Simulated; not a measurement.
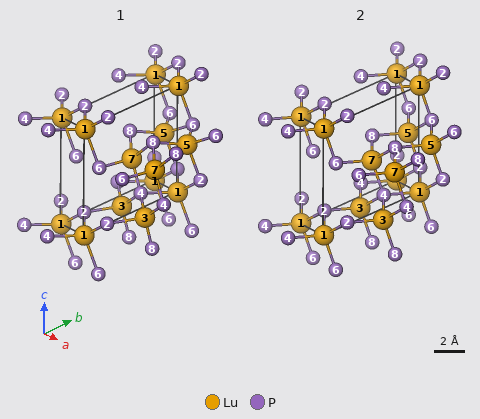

Two geometries of a crystal of LuP (built on the zincblende type), drawn at one scale. One is the start of a relaxation, the other its converged end. A ball-and-stick model of the cell of the calculation, reduced to other axes, repeated 2 × 1 × 1 with one cell outlined, seen slightly off an axis. Lengths and directions refer to the drawn axes.

Theory: DFT, PBEsol, plane waves, PAW. (plane-wave cutoff 420 eV; k-point mesh 6 × 6 × 6; occupations fermi dirac; smearing width 0.05 eV; no spin polarisation; cell and atoms relaxed; force threshold 0.01 eV/Å; at most 120 steps)

Question: Which geometry has the lower energy?

Answer: Structure 2 is the relaxed one. Case: shaken. P6 moves most relative to the cell: 0.40 Å along [−1 −1 2]. Largest moves by element: P 0.40 Å, Lu 0.33 Å. Cell: a 4.365 → 4.307 Å (−1.3 %), b 7.300 → 7.450 Å (+2.1 %), c 7.445 → 7.455 Å (+0.1 %), α 69.7° → 70.5°, β 88.6° → 89.9°, γ 89.8° → 90.1°. Volume +1.4 %. Among the contacts that change: Lu7–P8 2.989 → 2.636 Å, Lu1–P6 2.964 → 2.636 Å, Lu3–P8 2.354 → 2.636 Å, Lu3–P4 2.419 → 2.636 Å. Bond angles that change, for instance: Lu5–P6–Lu7 129.5° → 109.6°, P4–Lu7–P8 127.1° → 109.4°, P4–Lu7–P6 94.0° → 109.4°. Within 0.06 Å the space group is P1 at the start and F-43m at the end; at a tighter tolerance small leftover displacements or strains of the cell lower it. Over 4 accepted moves (5 points after the start) the energy falls by 1.600 eV per cell of the calculation. Largest force component: 3.1 eV/Å at the start, 0.00079 eV/Å at the end. The pressure goes from 2.13 to 0.00 GPa. The SCF was repeated once at an unchanged geometry on a basis and grid sized afresh for the cell, which shifted the energy by 1.0 meV per cell of the calculation at most.

Timing: the PBEsol relaxation behind this (8 atoms in its input) took 9.9 min on 2 threads of Arm Neoverse V2, with a peak memory of 1.4 GiB. The command was `dft run input.yaml --threads 2 --pin off --max-ram 2211MiB --backend cpu --events-out ev --progress --plain --runs-dir out`. The host was shared, and the program was a development build.
